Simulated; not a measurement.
**Run report: Si, molecular dynamics (part 3 of 3)**

The same run, continued: Si (defect cell, 17 atoms in the cell); DFT PBE, scalar-relativistic, plane waves, PAW, PAW set soft_1, no spin polarisation; cutoff 420 eV, 2×2×2 k-mesh, Fermi–Dirac smearing of 0.02 eV. It belongs to a series of runs on one base structure; here: dynamics from the start.

Geometry of the input (Å; fractional positions):
```
0.0000  5.4300  5.4300
5.4300  0.0000  5.4300
5.4300  5.4300  0.0000
Si 0.0032  0.0030  -0.0031
Si 0.1246  0.1245  0.1264
Si -0.0000  -0.0000  0.5001
Si 0.1247  0.1246  0.6245
Si 0.0032  0.4968  -0.0032
Si 0.1319  0.6227  0.1225
Si 0.0033  0.4970  0.5027
Si 0.1247  0.6262  0.6244
Si 0.4969  0.0030  -0.0031
Si 0.6229  0.1315  0.1227
Si 0.4970  0.0032  0.5028
Si 0.6262  0.1247  0.6245
Si 0.5004  0.5000  -0.0008
Si 0.6229  0.6228  0.1226
Si 0.4970  0.4970  0.5027
Si 0.6232  0.6231  0.6306
Si 0.7505  0.7500  0.2492
```

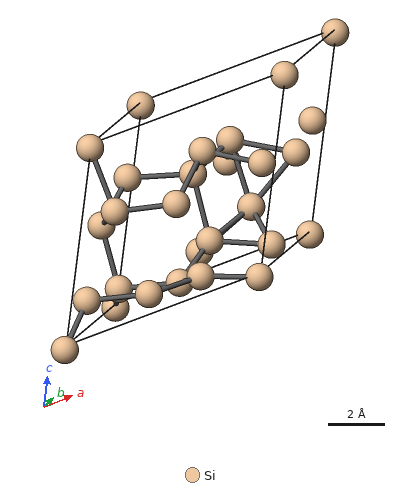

**Figure 1.** The geometry at step 144 of the log (ball-and-stick view of the cell of the calculation, seen slightly off an axis).

## Trajectory as extended XYZ, continued
```
17
Lattice="0.0000 5.4300 5.4300 5.4300 0.0000 5.4300 5.4300 5.4300 0.0000" Properties=species:S:1:pos:R:3:forces:R:3 step=88 time_fs=264.0 energy=-10803.04957 temperature=508.8
Si    0.3257    0.1475   -0.0644   -0.6693  -1.0704   0.3459
Si    1.7193    1.5009    1.1301   -0.1246  -0.5769   1.7671
Si    3.0181    2.7258   -0.2298    1.3669   0.5882   0.1287
Si    4.3658    4.1034    1.2840    0.0711  -0.2559  -1.2313
Si    2.8811    0.0756    2.8490   -0.9863   0.2485  -1.0323
Si    4.0302    1.4228    4.3303   -0.3409   0.1275   1.2218
Si    5.2591    2.6738    2.8855    1.2960   0.7121  -0.9564
Si    6.9476    3.9262    3.9493   -0.1347   0.1470  -0.4731
Si    0.2931    2.9048    2.4395    0.4343  -0.5879   0.0238
Si    1.6592    3.9698    4.0464    0.1848   0.7330  -0.4416
Si    3.0961    5.4435    2.5985   -1.2232   0.6998   0.3765
Si    4.4880    6.9324    3.7969   -0.9060  -0.1768  -0.1822
Si    2.8617    3.0277    5.7212    0.7112  -0.2428  -0.1273
Si    4.4054    4.5093    6.8478    0.0321  -0.2185  -1.2262
Si    5.8192    5.5744    5.0713   -1.0433  -0.7589   0.7076
Si    6.8317    6.9331    6.5608    0.7666   0.2142   1.1903
Si    5.8617    5.6973    8.3278    0.5652   0.4179  -0.0911
17
Lattice="0.0000 5.4300 5.4300 5.4300 0.0000 5.4300 5.4300 5.4300 0.0000" Properties=species:S:1:pos:R:3:forces:R:3 step=96 time_fs=288.0 energy=-10802.95110 temperature=599.7
Si    0.2764    0.0963    0.0010   -0.5112  -0.0658  -0.5824
Si    1.7209    1.4584    1.1699    0.9694  -0.6813  -0.5323
Si    3.0775    2.8127   -0.2623    0.0949   0.1889   1.8372
Si    4.3533    4.1792    1.3788   -0.1302  -0.6149  -1.5460
Si    2.7983    0.0409    2.7184    0.5199  -0.0760   0.0136
Si    3.9871    1.5296    4.2911    0.1036  -1.3421   0.0870
Si    5.3502    2.6761    2.8167    0.0827  -0.2268  -0.8163
Si    6.8911    3.8276    3.9449    0.6441   1.9883  -0.2643
Si    0.4494    2.6528    2.5424   -1.5770   1.5594  -0.2300
Si    1.6515    4.0003    3.9964    0.3557   0.2373   0.8703
Si    2.9719    5.5031    2.5829   -0.7907   0.4407   0.1456
Si    4.3195    6.9173    3.8060    0.4063  -0.2512  -0.5193
Si    2.9151    3.0212    5.7242    0.6197   0.7075  -0.5801
Si    4.5411    4.4979    6.6938   -0.4915  -1.1954   1.2813
Si    5.7337    5.5878    5.0386    0.1562  -0.4861   0.0626
Si    6.8639    6.9915    6.5120   -0.0259  -0.2821   0.3709
Si    5.9243    5.7240    8.2471   -0.4260   0.0996   0.4022
17
Lattice="0.0000 5.4300 5.4300 5.4300 0.0000 5.4300 5.4300 5.4300 0.0000" Properties=species:S:1:pos:R:3:forces:R:3 step=104 time_fs=312.0 energy=-10802.94170 temperature=645.8
Si    0.1697    0.0106    0.0382    0.5184   0.3505  -1.7397
Si    1.7747    1.3473    0.9900   -0.2165   0.3414   0.7484
Si    3.0864    2.9378   -0.1463   -0.4074  -1.0379  -1.1101
Si    4.2846    4.1789    1.3424   -0.4628   0.1563   0.8264
Si    2.7541    0.0271    2.6307    1.5021  -0.1469  -0.2279
Si    3.9892    1.4374    4.2465    0.1491  -0.9709  -0.2666
Si    5.3828    2.6242    2.7096    0.5205   1.3218   0.3665
Si    6.9195    4.0068    3.9164    0.4046  -0.8244  -0.7281
Si    0.4377    2.6922    2.4290    0.5140  -0.7732   0.6745
Si    1.6850    4.0440    3.9574   -0.3642   0.1957   0.7587
Si    2.8311    5.6400    2.5970    0.5264  -0.6952  -0.6064
Si    4.2983    6.9287    3.7340    0.8085   0.5778   1.0658
Si    3.0576    3.0232    5.6665   -1.2290  -0.5989  -1.2173
Si    4.6590    4.1809    6.6798   -0.6651   2.0686   0.8799
Si    5.7085    5.4917    5.0444   -0.6959   1.1344   0.6412
Si    6.9296    6.9670    6.5096    0.1413   0.0620  -0.7908
Si    5.8563    5.7944    8.1987   -1.0439  -1.1611   0.7255
17
Lattice="0.0000 5.4300 5.4300 5.4300 0.0000 5.4300 5.4300 5.4300 0.0000" Properties=species:S:1:pos:R:3:forces:R:3 step=112 time_fs=336.0 energy=-10803.06581 temperature=701.5
Si    0.1551   -0.0832   -0.1224   -0.5750   0.0991   0.3264
Si    1.7411    1.2466    0.8971    0.5575   0.0008   0.0509
Si    3.0369    2.9310   -0.1294   -0.4179  -0.3288  -1.1193
Si    4.1389    4.2469    1.4288    0.5741  -0.2840  -0.3346
Si    2.9390    0.0186    2.5103   -0.3925  -0.5399  -0.7473
Si    3.9548    1.2948    4.1192    0.0254   0.5200   0.8729
Si    5.3691    2.7084    2.7327    0.7189   0.5585  -0.3783
Si    6.9938    4.0884    3.7809   -0.4432  -0.1086   0.8696
Si    0.5286    2.5841    2.2564   -0.3577   0.5525   2.4133
Si    1.6439    4.1185    4.0077    0.0434  -0.8905  -1.1253
Si    2.7951    5.7009    2.6199    0.3241  -0.3770   0.4676
Si    4.3308    7.0230    3.7697    0.4728   0.3013   0.1309
Si    2.9797    2.8873    5.4926    0.6250   0.8838   0.1165
Si    4.6567    4.1979    6.7615   -1.5451   0.0261  -1.3295
Si    5.6355    5.5933    5.1156   -0.1556  -1.0411  -0.8957
Si    7.0103    6.8101    6.4146   -0.3795   0.5607   0.9346
Si    5.6194    5.7646    8.2088    0.9255   0.0672  -0.2526
17
Lattice="0.0000 5.4300 5.4300 5.4300 0.0000 5.4300 5.4300 5.4300 0.0000" Properties=species:S:1:pos:R:3:forces:R:3 step=120 time_fs=360.0 energy=-10802.98694 temperature=543.0
Si   -0.0093   -0.1682   -0.1276    0.5998   0.3472   0.3523
Si    1.7369    1.2069    0.8492   -0.5543   0.2746  -0.6817
Si    2.9365    2.9318   -0.3378    0.5650  -0.6505   1.1248
Si    4.0356    4.1644    1.4076   -0.3381   0.0153  -0.6036
Si    2.9932    0.0333    2.3562   -0.9218  -0.5161   0.8229
Si    3.8685    1.2445    4.1466    0.9301  -0.0280  -0.5698
Si    5.3785    2.8409    2.7215    0.1978  -1.3123  -0.1535
Si    7.0133    4.1053    3.7313   -0.7016   1.3378  -0.1919
Si    0.5502    2.5426    2.2989   -0.7697   1.6584   0.0811
Si    1.5415    4.1059    3.8472   -0.0010  -1.7210   1.1028
Si    2.7935    5.6386    2.7718    1.4234   1.0540  -0.8880
Si    4.4398    7.1425    3.7853   -0.5397  -1.2827   0.1592
Si    2.9616    2.8719    5.3742   -0.9672   0.8005   0.4773
Si    4.4823    4.2354    6.5726    0.4278  -1.7113   0.0966
Si    5.6149    5.5562    5.1119    0.6245   0.1102  -1.1557
Si    6.9321    6.7990    6.5352    0.2734   0.9016   0.5907
Si    5.6104    5.7073    8.2179   -0.2483   0.7224  -0.5635
17
Lattice="0.0000 5.4300 5.4300 5.4300 0.0000 5.4300 5.4300 5.4300 0.0000" Properties=species:S:1:pos:R:3:forces:R:3 step=128 time_fs=384.0 energy=-10802.64476 temperature=466.5
Si   -0.0755   -0.1735    0.0114    1.3145  -0.0361  -0.6740
Si    1.6958    1.2173    0.8088   -0.7543   0.5724  -0.0329
Si    2.9236    2.8814   -0.3719    0.5249  -1.0029  -0.3228
Si    3.9632    4.0319    1.3230   -0.0970   0.3353   1.1604
Si    2.8743    0.0017    2.3197    0.8950  -1.1063  -0.1486
Si    3.9642    1.1105    4.0713   -0.2249   1.3450   0.1060
Si    5.4246    2.8134    2.7317   -0.2493  -0.6610  -0.2725
Si    6.9591    4.2023    3.7710    0.7976  -0.7275  -1.0561
Si    0.5495    2.7155    2.2495   -0.7637  -0.5672  -1.1833
Si    1.3978    3.9220    3.9247    0.4393   1.9889   0.7270
Si    2.8924    5.6371    2.8038   -0.1696  -0.9105  -0.4643
Si    4.5589    7.0597    3.7083   -1.0903  -0.2279   0.5046
Si    2.9384    2.9215    5.2937   -1.5347  -2.2695  -0.5092
Si    4.4815    4.0195    6.3170    0.8335   1.5467   2.0257
Si    5.6963    5.4977    5.0195   -0.2802   1.4705   0.8378
Si    6.9145    6.7831    6.6457    1.0610   1.4524  -1.2703
Si    5.6419    5.7311    8.0944   -0.7017  -1.2024   0.5726
17
Lattice="0.0000 5.4300 5.4300 5.4300 0.0000 5.4300 5.4300 5.4300 0.0000" Properties=species:S:1:pos:R:3:forces:R:3 step=136 time_fs=408.0 energy=-10802.78323 temperature=712.8
Si   -0.0291   -0.1746    0.1180    0.4110   0.4686  -1.1122
Si    1.6203    1.2991    0.8242    0.2694  -0.1090   0.4531
Si    2.9702    2.8197   -0.3633    0.4541  -0.7282  -0.1109
Si    4.0071    3.9914    1.3412   -0.4275   0.2054   0.9990
Si    2.8520   -0.1015    2.2506    0.4685   0.1906   0.3580
Si    4.0622    1.1238    4.0538    0.1697  -0.1151  -0.7214
Si    5.3722    2.7200    2.7149    0.8499  -0.3744  -0.1126
Si    7.0328    4.0934    3.7693   -1.2172   0.3773  -0.2648
Si    0.5499    2.8819    2.1797   -0.3855  -1.7657   0.3513
Si    1.2077    3.8310    4.0937    1.2196   1.6696   0.2704
Si    2.9586    5.5998    2.7618   -1.1247  -0.8438  -0.2593
Si    4.5206    7.0771    3.6650   -0.0812  -0.0167   0.1239
Si    2.8846    2.7013    5.2222    0.3456   0.5683   0.3827
Si    4.5038    4.0695    6.4363   -2.0822   0.0804  -1.5518
Si    5.6600    5.5655    5.0535    0.8308   0.1977  -0.0140
Si    6.9955    6.8720    6.6254   -0.5097  -0.1590   0.4609
Si    5.5486    5.5206    7.9184    0.8095   0.3541   0.7478
17
Lattice="0.0000 5.4300 5.4300 5.4300 0.0000 5.4300 5.4300 5.4300 0.0000" Properties=species:S:1:pos:R:3:forces:R:3 step=144 time_fs=432.0 energy=-10802.60095 temperature=841.3
Si    0.0268   -0.1943    0.0922   -1.6365   0.8667   1.7470
Si    1.6204    1.2461    0.9369    1.0794   0.1382  -0.2828
Si    3.0081    2.7379   -0.4261   -1.0609   0.4778   1.5490
Si    3.9313    3.9155    1.5052    0.8109  -0.4706  -0.9287
Si    3.0636   -0.1057    2.2685   -1.8541   0.2919   0.6147
Si    4.1788    1.0670    4.0322   -0.4367   0.5311   0.3284
Si    5.5012    2.5699    2.7313    0.0459   0.3684  -0.8674
Si    7.0070    4.0457    3.6961    0.2623   0.7290   0.3167
Si    0.5215    2.8321    2.1893   -0.7857   0.1562   0.6327
Si    1.2010    3.9367    4.2580    2.5373  -1.0245  -2.2261
Si    2.8413    5.5261    2.7150   -0.4552   0.3164   0.8029
Si    4.4623    7.1527    3.6386    0.5656  -1.9209  -0.2750
Si    2.9954    2.6543    5.1793   -1.1245   0.0604  -0.1888
Si    4.3365    4.0510    6.3135    1.5303   0.4368  -0.7355
Si    5.7855    5.6308    5.0462   -0.6715  -0.3815  -0.4808
Si    7.0234    6.8754    6.5960   -0.4447  -0.2703   0.7259
Si    5.5513    5.3692    8.0009    1.6382  -0.3050  -0.7324
17
Lattice="0.0000 5.4300 5.4300 5.4300 0.0000 5.4300 5.4300 5.4300 0.0000" Properties=species:S:1:pos:R:3:forces:R:3 step=152 time_fs=456.0 energy=-10802.74037 temperature=742.6
Si   -0.0794   -0.1002    0.1932    1.3174  -0.7916   0.0644
Si    1.7752    1.2613    0.9968   -0.4959  -0.3261  -0.1085
Si    2.9921    2.8316   -0.2875   -0.1444  -0.8958  -0.9283
Si    3.9836    3.7640    1.5359    0.3425   1.6078  -0.1399
Si    3.0530   -0.0866    2.4708   -0.1903  -0.0924  -1.4205
Si    4.2942    1.1264    3.9604   -0.6502   0.1944   0.9967
Si    5.5536    2.5106    2.6917    0.9146   1.4318  -0.1533
Si    7.0104    4.1403    3.7457    0.2302  -1.4161  -0.1030
Si    0.4476    2.7974    2.1449   -0.4859  -0.7150   0.8196
Si    1.5107    3.9469    4.0509   -1.2514  -0.0104   1.0098
Si    2.7159    5.4420    2.7576    2.5703   0.5007  -0.4976
Si    4.3983    6.9992    3.6177    0.0582  -0.2336   0.5188
Si    3.0153    2.6950    5.1516    0.1354  -0.7772   0.6926
Si    4.4228    4.1242    6.2645    0.4486   1.1092  -0.0306
Si    5.9358    5.6699    4.9656   -2.0387   0.3089   0.5317
Si    7.0091    6.8833    6.6454    0.5502  -0.0113  -0.4186
Si    5.8061    5.2745    8.0246   -1.3104   0.1169  -0.8335
17
Lattice="0.0000 5.4300 5.4300 5.4300 0.0000 5.4300 5.4300 5.4300 0.0000" Properties=species:S:1:pos:R:3:forces:R:3 step=160 time_fs=480.0 energy=-10802.77649 temperature=701.2
Si   -0.0611   -0.1243    0.2474    1.7229   0.3065  -1.0247
Si    1.8083    1.2832    1.0429   -1.5245   0.1137  -1.1980
Si    2.9952    2.8018   -0.3225    0.6021  -0.7943   0.4407
Si    4.1102    3.8248    1.5260    0.5550  -0.3278  -0.9145
Si    2.9866    0.0186    2.4305    0.4406  -0.8712   0.8092
Si    4.2834    1.2002    3.9922    0.6906  -0.4779  -0.0710
Si    5.7031    2.6317    2.7403   -0.1917  -0.3375  -0.4519
Si    7.0356    4.1147    3.8522   -0.0743   1.1779  -0.1869
Si    0.4003    2.6940    2.1909   -0.5991   0.1134   0.3585
Si    1.5092    3.9589    3.9610    0.1193  -0.4649   1.8571
Si    3.0625    5.3628    2.7976   -1.7289  -0.0163  -0.8653
Si    4.3911    6.8924    3.6486    0.2315   2.1522   0.1367
Si    3.0577    2.6527    5.2320    0.3401   1.4463   0.1167
Si    4.4752    4.3842    6.3216   -1.1654  -1.4810  -0.7617
Si    5.8108    5.8221    4.9931    0.9758  -1.0634   0.7226
Si    7.1476    6.9207    6.6333   -0.3847  -1.0073   1.0690
Si    5.8365    5.2046    7.9370   -0.0092   1.5317  -0.0364
17
Lattice="0.0000 5.4300 5.4300 5.4300 0.0000 5.4300 5.4300 5.4300 0.0000" Properties=species:S:1:pos:R:3:forces:R:3 step=168 time_fs=504.0 energy=-10802.93824 temperature=710.0
Si    0.1659   -0.2376    0.1210   -1.1435   0.3415  -0.7744
Si    1.6480    1.2215    1.0198    0.4520   0.7888   0.3132
Si    3.0223    2.6926   -0.2966   -1.0110   0.9430   0.6056
Si    4.2536    3.8083    1.4562   -0.0070   0.1686  -0.7385
Si    2.9963   -0.0445    2.4471   -1.3427   0.4685   0.7383
Si    4.2733    1.1821    3.9448    1.3745  -0.2944   0.4914
Si    5.7657    2.6591    2.7745   -0.4072  -0.6462  -0.4060
Si    6.9353    4.2425    3.9204    1.3464  -0.3752   0.3242
Si    0.2774    2.6689    2.3119    1.7998   1.9469  -1.8027
Si    1.4298    3.9006    4.1215    1.0160  -0.1212  -1.0027
Si    3.1691    5.3602    2.8008   -1.4299  -0.5310  -0.1097
Si    4.4218    7.0710    3.6434   -1.1954  -1.4784   1.9777
Si    3.2039    2.7353    5.2656   -1.3950  -0.5376  -0.1524
Si    4.2779    4.3949    6.3223    1.1687  -0.5564  -0.4720
Si    5.8106    5.8808    5.1330   -0.4717  -0.3721  -0.2247
Si    7.2110    6.8466    6.7249    0.7685   0.4969   0.3000
Si    5.8238    5.2973    7.8269    0.4775  -0.2418   0.9326
17
Lattice="0.0000 5.4300 5.4300 5.4300 0.0000 5.4300 5.4300 5.4300 0.0000" Properties=species:S:1:pos:R:3:forces:R:3 step=176 time_fs=528.0 energy=-10803.04828 temperature=647.0
Si    0.1127   -0.2354   -0.0574    1.4031  -0.1256   0.6150
Si    1.6215    1.2909    1.0309    0.3574  -1.3381  -0.0825
Si    2.9094    2.7798   -0.2043   -0.6180   0.7917   0.1447
Si    4.3561    3.7977    1.3157   -0.6132   0.4646   0.9237
Si    2.8574   -0.0563    2.5882    0.2970   0.8999  -0.5530
Si    4.4182    1.1068    3.9782   -1.3067   0.7285  -0.3811
Si    5.7481    2.5656    2.7853   -0.0749   1.4949   0.1007
Si    6.8681    4.3267    4.0391    0.3576  -1.7211  -0.2354
Si    0.3683    2.7641    2.1601   -1.7500   0.4757   1.6082
Si    1.4927    3.7690    4.0632    0.6153   0.2897  -0.4196
Si    3.0813    5.3154    2.7658    0.2008  -0.4356   0.0714
Si    4.2909    7.0492    3.8565    0.7016  -0.2157  -1.7725
Si    3.2760    2.7305    5.3065   -1.2561  -1.1381  -0.4968
Si    4.2717    4.3790    6.4236    0.9262   0.1988   0.7579
Si    5.7264    5.8882    5.2333   -0.2380   0.1367   0.4930
Si    7.2127    6.8826    6.8360    1.6974   0.9170  -1.5138
Si    5.9837    5.3730    7.8971   -0.6994  -1.4232   0.7401
17
Lattice="0.0000 5.4300 5.4300 5.4300 0.0000 5.4300 5.4300 5.4300 0.0000" Properties=species:S:1:pos:R:3:forces:R:3 step=184 time_fs=552.0 energy=-10803.22489 temperature=552.2
Si    0.2014   -0.1934   -0.1292    0.5266  -0.9540   0.1117
Si    1.6798    1.2206    1.0288   -0.8260   0.5087   0.0877
Si    2.8598    2.8357   -0.1689    0.9080  -1.1204  -0.2245
Si    4.2929    3.8522    1.3044    0.7843   0.6464   0.6111
Si    2.8214   -0.0349    2.6033   -0.2793  -0.0913   0.4293
Si    4.3507    1.1411    3.9047    0.0307   0.7280   0.1505
Si    5.7952    2.6712    2.7860   -0.4500   0.1725  -0.6515
Si    6.8882    4.2144    4.1539   -0.6811   1.1868  -0.3841
Si    0.2485    2.8201    2.1769    0.5409  -1.6210   0.7874
Si    1.6547    3.6705    3.9314   -0.6213   0.6743   0.4404
Si    3.0861    5.1975    2.8467    0.2378   1.1009  -0.7891
Si    4.3421    7.0489    3.7656   -0.6684  -0.1967   0.0382
Si    3.2446    2.6266    5.3184    0.2905   0.8040  -0.4831
Si    4.3057    4.3511    6.5843   -1.2520  -0.7264  -1.3498
Si    5.6275    5.9265    5.4061    1.0352  -0.4062  -0.6760
Si    7.3904    6.9801    6.7932   -1.0649  -1.3163   1.2892
Si    5.8722    5.3217    7.9466    1.4890   0.6105   0.6127
17
Lattice="0.0000 5.4300 5.4300 5.4300 0.0000 5.4300 5.4300 5.4300 0.0000" Properties=species:S:1:pos:R:3:forces:R:3 step=192 time_fs=576.0 energy=-10803.04022 temperature=530.5
Si    0.3395   -0.2438   -0.2076   -0.9511   0.0430   1.0145
Si    1.5472    1.2637    1.1165    1.1812  -0.5082  -0.1595
Si    2.9134    2.7855   -0.1670   -0.5746   0.3187   0.7477
Si    4.3579    3.8992    1.4080    0.2843   0.3295  -1.6348
Si    2.8683   -0.0811    2.7078   -0.7875   0.7346  -0.4892
Si    4.3666    1.2828    3.8775    0.9378  -0.0733  -0.1172
Si    5.9324    2.8661    2.7252   -0.1558  -1.0715   0.2002
Si    6.8206    4.3747    4.2575    1.1134  -0.8962  -0.4023
Si    0.1828    2.6662    2.2944    0.2904   0.8505   0.2966
Si    1.6532    3.6701    3.9942    0.1781   0.2799  -0.5894
Si    3.1029    5.3113    2.7356    0.0409  -1.1909   0.8140
Si    4.2143    7.0409    3.7219    0.2022  -0.5910   1.3293
Si    3.2418    2.6087    5.3485   -1.1621  -0.7619  -0.5713
Si    4.1472    4.1561    6.5842    1.6089   1.7006   0.7078
Si    5.6250    5.9272    5.4368   -0.7695  -0.0998   0.1228
Si    7.4177    6.7877    6.8791   -1.1704   1.2749  -0.7163
Si    5.8994    5.3545    8.1050   -0.2663  -0.3390  -0.5528
17
Lattice="0.0000 5.4300 5.4300 5.4300 0.0000 5.4300 5.4300 5.4300 0.0000" Properties=species:S:1:pos:R:3:forces:R:3 step=200 time_fs=600.0 energy=-10803.40091 temperature=655.5
Si    0.3466   -0.2934   -0.1633   -0.2530   1.7508  -0.1053
Si    1.6187    1.2179    1.1229   -0.4152   0.1048   0.8050
Si    2.9130    2.7854   -0.0001    0.1178   0.6021  -0.2226
Si    4.5055    4.0139    1.3033   -0.8951  -0.7140   0.5941
Si    2.8024   -0.0419    2.7226    0.5330   0.5457   0.3815
Si    4.4833    1.3728    3.8978   -0.2799  -0.4912  -0.0024
Si    6.0022    2.8657    2.7145   -0.9965   0.2218   0.7373
Si    6.8423    4.3518    4.3590    1.0499  -0.7007  -0.9433
Si    0.1664    2.6757    2.4495    0.4040  -0.2566  -1.0621
Si    1.5948    3.6948    4.0053    0.8515   0.2077  -0.6690
Si    3.1152    5.3274    2.6933    0.1152  -0.3688   0.4559
Si    4.2434    7.0109    3.8934   -0.9524  -0.2534   0.0712
Si    3.0746    2.6084    5.3524    0.6119  -0.3320  -0.0303
Si    4.1784    4.1845    6.6354    0.4616   0.3508   0.2432
Si    5.5312    5.9154    5.4367    0.0192  -0.8875   0.6826
Si    7.2385    6.8161    6.8715    0.2383   0.2499  -0.6196
Si    5.8885    5.2914    8.1099   -0.6102  -0.0294  -0.3162
```

## Summary

```tsv
quantity	value
outcome	finished
mean temperature over the second half	649 K
trajectory	200 steps, 600 fs
ensemble	nvt_langevin
temperature in the input	600.0 K
time step	3.0 fs
electrons treated	68
potential energy (free energy of the electrons) (last step)	−10803.4009 eV
Fermi energy (last step)	7.226 eV
largest force (length of the vector) (last step)	1.772 eV/Å
wall time	18 min
peak memory	0.56 GiB
```

## Notes

The k-point mesh may be coarse for a cell of this size, so the results may not be converged.

Hardware used: one thread of Arm Neoverse V1. The host was shared, and the program was a development build.
